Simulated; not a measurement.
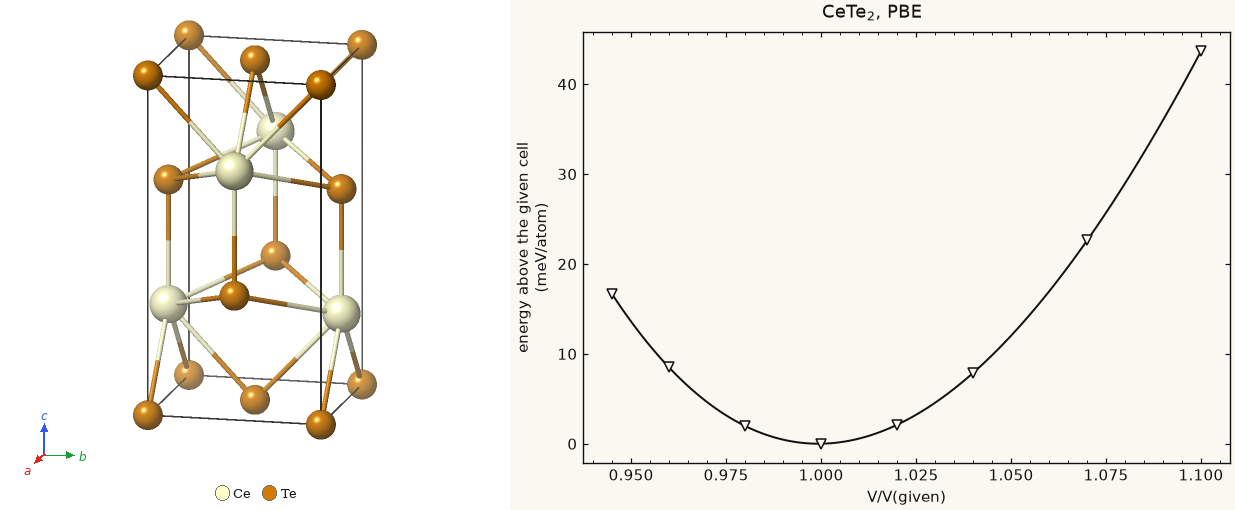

The figure shows the energy above the given cell against V/V(given) for CeTe₂, space group P4/nmm (No. 129) (cell built by us, not taken from a database). The conventional cell is drawn beside the plot.

Starting cell:
```
Ce Te
1.0
     4.53673    0.00000    0.00000
     0.00000    4.53673    0.00000
     0.00000    0.00000    8.90786
Ce Te
2 4
Direct
  0.50000 0.00000 0.26781
  0.00000 0.50000 0.73219
  0.50000 0.00000 0.63455
  0.00000 0.50000 0.36545
  0.00000 0.00000 0.00000
  0.50000 0.50000 0.00000
```

How it was computed, with an electronic-structure code: plane-wave density functional theory, PAW datasets, Gaussian smearing 0.05 eV: equation of state, the given cell scaled in volume with shape and atoms relaxed at each volume (as far as symmetry leaves them free); third-order Birch-Murnaghan fit. Level: PBE, no spin polarisation.

PAW set soft_2; wave cutoff 420 eV; k mesh 6×6×4; symmetry use detected.

V(given) is 30.56 Å³/atom.

From this curve and the settings, what does the calculation give for the pressure at the same points?

The pressure falls from 3.369 GPa at V/V(given) 0.945 to −4.131 GPa at 1.100, and changes sign near 1.000.

| V/V(given) | pressure (GPa) |
| --- | --- |
| 0.945 | 3.369 |
| 0.960 | 2.349 |
| 0.980 | 1.107 |
| 1.000 | −0.016 |
| 1.020 | −1.023 |
| 1.040 | −1.924 |
| 1.070 | −3.114 |
| 1.100 | −4.131 |

Wall time of the runs with 6 atoms in the input, where recorded: PBE fixed-volume relaxation (7 runs), 25 to 31 s each; PBE single point, 46 s. They ran on 4 threads of Arm Neoverse V1. Launch command: `dft run input.yaml --threads 4 --pin off --max-ram 8192MiB --backend cpu --events-out ev --progress --plain --runs-dir out`. This isn't a like-for-like benchmark. The hosts were shared with other jobs. The program was a development build.
